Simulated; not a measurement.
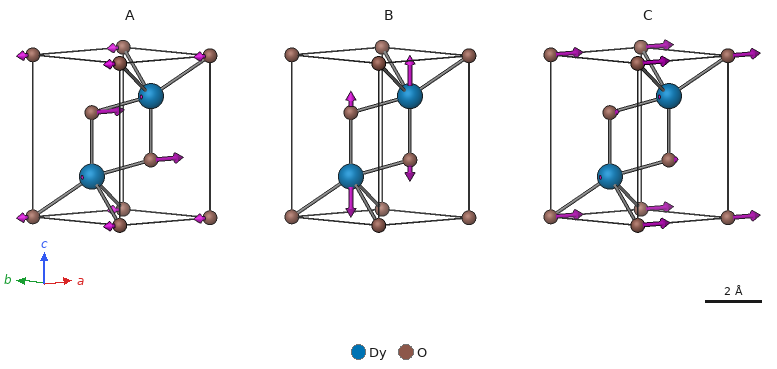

Modes of solid Dy2O3 (a generated structure), space group P-3m1 (No. 164), at the zone centre (one member of each degenerate set). The purple arrows are the displacements of the atoms (eigenvector over the root of the mass), of arbitrary overall length and sign. The picture is a ball-and-stick view of the cell of the calculation, seen from a free direction.

The calculation used DFT PBE, scalar-relativistic, plane waves, PAW; 4f electrons in the core of a trivalent norm-conserving potential.

Frequencies are those without the non-analytic (LO–TO) term.

Q: Which are infrared-active and which Raman-active?

A: A is E_u, infrared-active by symmetry (437 cm⁻¹). B is A₁g, Raman-active by symmetry (181 cm⁻¹). C is E_u, infrared-active by symmetry (188 cm⁻¹). The crystal has a centre of inversion, so no mode is both.

Run time: the PBE phonon run behind this took 12 min of wall time on one thread of AMD EPYC (Zen 3), with a peak memory of 0.96 GiB. The host was shared, so the time is rough. The program was a development build.
